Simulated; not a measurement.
## Run report: WS₂, single-point calculation (part 2 of 2)

The same run, continued: WS₂ (3 atoms in the cell); DFT r2SCAN, scalar-relativistic, plane waves, PAW, spin-polarised; cutoff 500 eV, 6×6×4 k-mesh, Gaussian smearing of 0.05 eV, collinear spins. The structure was built on a prototype by a generator; it need not be a known phase. It belongs to a series of runs on one base structure; here: random orbitals: random, high filling.

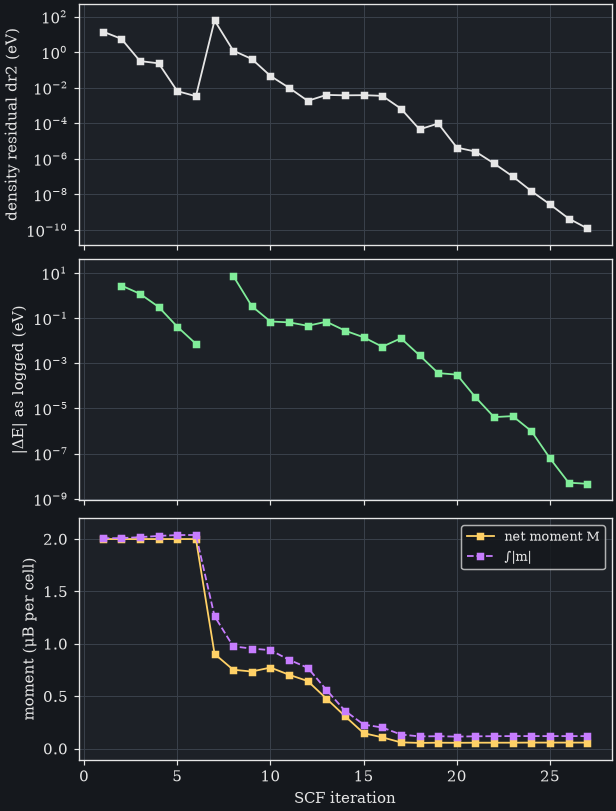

*Convergence of the self-consistent field: density residual dr2, size of the energy change and magnetic moment against the SCF iteration.*

The residual falls unevenly and jumps up by a factor of two or more 3 times on the way down. The net moment goes from 2.0 to 0.1 μB per cell.

```
this state was not tested for a lower state beside it, because the mixer in use, unlike msr1, does not test its closes by its own steps (another_mixer; see scf.mixing.algorithm and scf.lower_state_search)
SCF converged after 27 iterations
Magnetization: 0.0575 μB (13.0288 up, 12.9712 down)
Absolute magnetization: 0.1242 μB (∫|ρ↑−ρ↓|, with the PAW one-centre terms)
Spin contamination: 0.0064 ħ² per cell (⟨S²⟩ above its minimum at these occupations)
Per-site moments (μB) at R_I (Å): [(0.04682272368077455, 1.0422319882643254), (-0.004739718708535445, 1.0422319882643254), (-0.004739718708535438, 1.0422319882643254)]
Free energy (F): -12209.989458 eV
Harris-Foulkes:  -12209.989458 eV  (|F-HF|=2.46e-9)
Internal energy: -12209.989046 eV  (E = F + TS)
E sigma→0 (E₀):  -12209.989252 eV
Entropy (-TS):   -0.000412 eV (-0.137 meV/atom)
Fermi energy:    8.879183 eV
--- Per-component energies (eV) ---
  E_band       = -272.202776
  E_kinetic    = 653.691828
  E_local      = -1677.785398  (includes V_loc(G=0)·N_el)
  E_nonlocal   = 58.008526
  E_hartree    = 628.527354
  E_xc         = -427.776444
  E_vxc        = -442.108344  (∫ρ·V_xc dr)
  E_paw        = -9811.664078  (= ΣΔE_a)
  E_vpaw       = -143.032862  (= ΣTr[D̂ρ^β])
  E_aug_tail   = -0.000046  (compensation charges beyond the density's cutoff)
  E_vtau       = 21.968699  (kinetic-family band-sum trace: ∫τ·v_τ [+ j·A + Jᵃ·Aᵃ] dr)
  E_ewald      = -1632.183307
  E_core_change = -0.807482  (= ΣΔE_core)
  E_smearing   = -0.000412  (= −TS)
  E_closure    = 0.000000  (closes the sum)
  Σ components = -12209.989458   (vs F -12209.989458, Δ=0.00e0)
--- Specified on-site occupations, and those of the state reported ---
  electrons in the specified blocks: 2.1000 specified, 4.6471 found
  site 0 (l=d) ↑: largest change of an orbital's occupation 0.5595; electrons 2.0000 specified, 2.3578 found; spectral distance 0.9654
  site 0 (l=d) ↓: largest change of an orbital's occupation 0.4949; electrons 0.1000 specified, 2.2893 found; spectral distance 0.9848
--- Forces (eV/Å), atoms counted from 1 ---
  atom   1  W      0.00000000     0.00000000     0.00000000
  atom   2  S      0.00000029    -0.00000105    -1.12401994
  atom   3  S     -0.00000029     0.00000105     1.12401994
  max |Σ_I F_I| component: 0.00e0 eV/Å
--- Stress (GPa, compression-positive) ---
      -19.519052       0.000003       0.000003
        0.000003     -19.519061      -0.000005
        0.000001      -0.000004      -7.454612
  P = ⅓ Tr σ = -15.4976 GPa (-154.976 kbar)
--- Band table (eV; the first three rows and the last of 152) ---
  k-point 0 ↑: bands = ["-68.2011", "-31.7618", "-31.7617", "-31.5721", "-6.2662", "-4.4056", "2.3639", "4.2323", "4.2323", "7.6424", "7.6424", "7.8070", "8.1036", "8.1036", "8.7996", "12.0409", "12.0410", "13.8539"]
  k-point 1 ↑: bands = ["-68.2011", "-31.7618", "-31.7617", "-31.5721", "-6.1404", "-4.6372", "2.8794", "4.2509", "4.2509", "6.7205", "7.5549", "7.5549", "8.0909", "8.0909", "9.1516", "12.2452", "12.2452", "14.2693"]
  k-point 2 ↑: bands = ["-68.2011", "-31.7618", "-31.7618", "-31.5721", "-5.9706", "-4.9057", "3.6425", "4.2699", "4.2699", "5.6422", "7.4720", "7.4720", "8.0768", "8.0768", "9.2819", "12.4599", "12.4599", "14.5755"]
  k-point 75 ↓: bands = ["-68.1656", "-31.8448", "-31.7727", "-31.4407", "-4.9033", "-4.3551", "2.1866", "3.7661", "4.4335", "4.7950", "6.4645", "6.6833", "7.6709", "9.5281", "10.0309", "12.1890", "13.4625", "13.9207"]
Occupation matrices written to [file]
--- Löwdin populations: 3 sites ---
  site symbol       q [e]    m [muB]
     0      W     13.2791     0.0707
     1      S      6.2597    -0.0073
     2      S      6.2597    -0.0073
  spilling = 0.007755 (of n_electrons = 26.000000)
--- Occupation matrices: 1 shell (run DFT+U table (all-electron-ortho-atomic); ε = 2.00e-2, provisional) ---
  W0 d_5D: site group D3d (-3m)
  W0 d_5D up     Tr n = 2.3578  λ = 0.409 0.409 0.495 0.495 0.548  [2× x2-y2 0.46 (Eg 0.63) Eg(1.00) | 2× yz 0.46 (T2g 0.63) Eg(1.00) | z2 1.00 (T2g 1.00) A1g(1.00)]
  W0 d_5D dn     Tr n = 2.2893  λ = 0.412 0.412 0.435 0.515 0.515  [2× xy 0.42 (Eg 0.73) Eg(1.00) | z2 1.00 (T2g 1.00) A1g(1.00) | 2× xz 0.42 (T2g 0.73) Eg(1.00)]
  specified occupation → W0 d_5D up: matrix, ‖Δ‖_F = 1.1451, Tr Δ = -0.3578, displaced = 1.2763, d_λ = 0.9654; orbital distance = 1.7885
  specified occupation → W0 d_5D dn: matrix, ‖Δ‖_F = 0.9848, Tr Δ = -2.1893, displaced = 1.0947, d_λ = 0.9848; orbital distance = 0.0000
  Tr n, λ and their labels are of the run-group-symmetrised matrices; stabiliser: 12 of 24 elements of G0×{1,Θ} (closed), max defect 1.5e-5 at τ = 4.2e-3
```

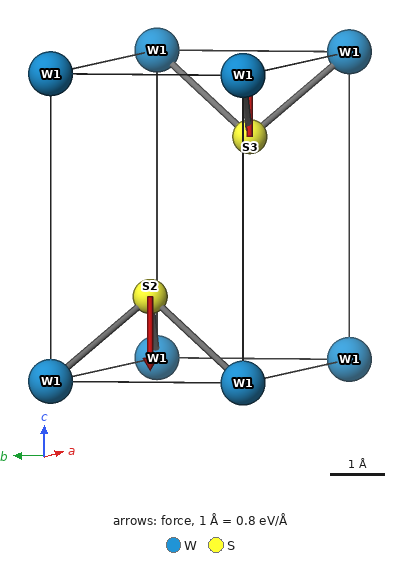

*Forces on the atoms as red arrows (ball-and-stick view of the cell of the calculation, seen at an oblique angle; atoms are numbered from 1 in the order of the input).*

The largest act on S2, S3 (1.12 eV/Å). The geometry is not a stationary point of this energy.

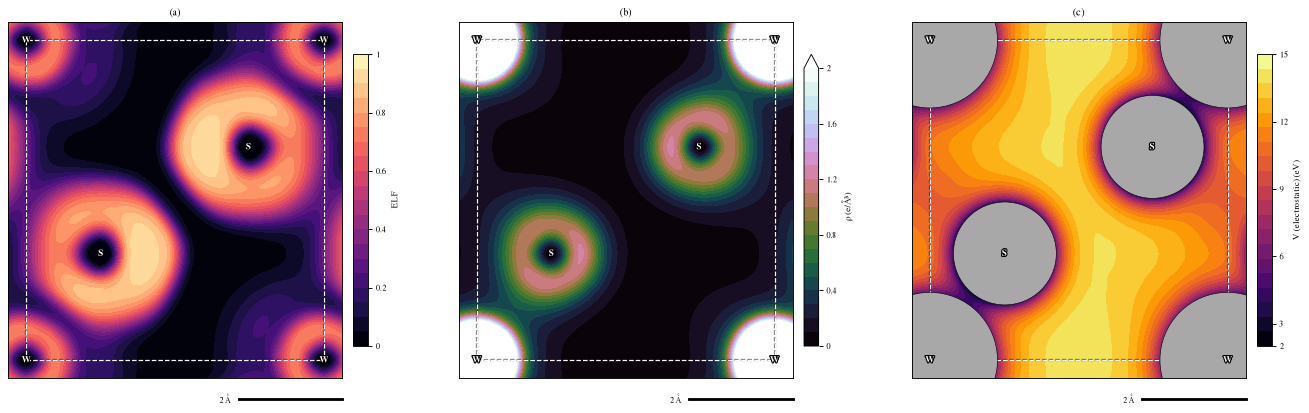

*(a) ELF; (b) valence charge density (pseudo); (c) electrostatic potential (local pseudopotential plus Hartree) felt by an electron on the (110) plane of the conventional cell. Grey discs, where drawn, cover atomic cores.*

The plane passes through W and S nuclei. W–S (2.53 Å): ρ is about 0.5 e/Å³ halfway; the ELF is about 0.45 at the midpoint. Away from the nuclei the density in this plane falls to 0.01 e/Å³ at its lowest. The strong features right at W lie inside the PAW spheres (semicore, d or f shells) and say nothing about bonding. Outside the cores the potential energy rises away from the atoms and is highest about 2.5 Å from the nearest atoms; outside the discs it spans about 11 eV, and its zero is arbitrary. The plotted fields are those of the smooth pseudo-waves, so they aren't physical inside the PAW spheres.

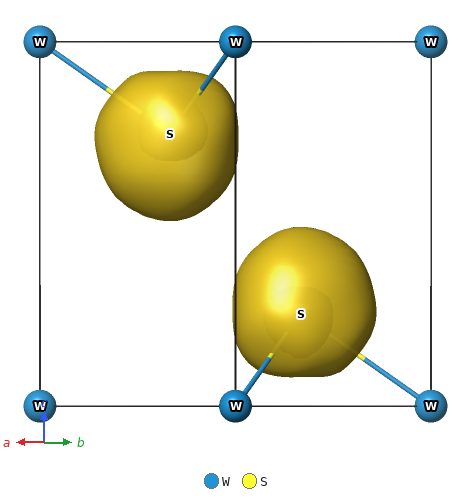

*Isosurface of the ELF at 0.7 (yellow), seen along [110]. Core shells and regions of very low density are left out. Sticks mark near contacts. The outline is the cell set on symmetry axes.*

Values along some short contacts: W–S (2.53 Å): the ELF is about 0.45 at the midpoint.

The run was set up as follows.

## The input
```yaml
crystal:
  lattice:
    - [3.57820255, 0.0, 0.0]
    - [-1.78910127, 3.09881431, 0.0]
    - [0.0, 0.0, 5.77238336]
  atoms:
    - { symbol: W, position: [0.0, 0.0, 0.0], spin: 2.0 }
    - { symbol: S, position: [0.3333333333, 0.6666666667, 0.252] }
    - { symbol: S, position: [0.6666666667, 0.3333333333, 0.748] }
basis:
  ecutwfc: 500
  ecutrho_ratio: 4
kpoints:
  mp_grid: { grid: [6, 6, 4] }
hamiltonian:
  xc: r2scan
  hubbard:
    sites:
      - { site: 0, l: d, u_eff: 0.0, starting_ns: [{ spin: up, occupation_matrix: s0up }, { spin: down, occupation_matrix: s0down }] }
    occupation_matrices:
      s0up:
        matrix:
          - [0.02763, -0.02742, -0.0032, 0.00214, -0.08017]
          - [-0.02742, 0.19661, -0.17042, -0.19326, 0.26352]
          - [-0.0032, -0.17042, 0.44485, 0.43113, 0.09045]
          - [0.00214, -0.19326, 0.43113, 0.46133, 0.03551]
          - [-0.08017, 0.26352, 0.09045, 0.03551, 0.86958]
      s0down:
        matrix:
          - [0.02, 0.0, 0.0, 0.0, 0.0]
          - [0.0, 0.02, 0.0, 0.0, 0.0]
          - [0.0, 0.0, 0.02, 0.0, 0.0]
          - [0.0, 0.0, 0.0, 0.02, 0.0]
          - [0.0, 0.0, 0.0, 0.0, 0.02]
    ns_hold: { iters: 5 }
scf:
  occupations: { method: gaussian, width: 0.05 }
  lower_state_search: "off"
  max_iter: 150
output:
  forces: true
  stress: true
  eigenvalues: true
  populations: true
  hubbard: { sites: [{ site: 0, l: d }] }
  write_density: true
  write_potential: true
  elf: true
  volumetric_format: npy
magnetization:
  spin_polarized: true
```

Command:
```bash
dft run input.yaml --threads 4 --pin off --max-ram 6144MiB --backend cpu --events-out ev --progress --plain --runs-dir out
```

## Results in brief

| quantity | value |
| --- | --- |
| outcome | converged |
| space group (tolerance 0.01 Å) | P-3m1 (164) |
| electrons treated | 26 |
| free energy | −12209.9895 eV |
| Fermi energy | 8.879 eV |
| gap on the k-point mesh | none (metallic) |
| net moment of the cell | 0.06 μB |
| integrated absolute moment | 0.12 μB |
| pressure | −15.50 GPa |
| largest force (length of the vector) | 1.124 eV/Å |
| hardware | 4 threads of Arm Neoverse N1, 16 GiB of memory available, shared host |
| wall time | 47 s (CPU time 3 min) |
| peak memory | 0.71 GiB |

The program warns: the typed occupations were not kept; no lower state was ruled out; the occupation matrices lower the symmetry. Spin–orbit coupling is left out, which matters for W.
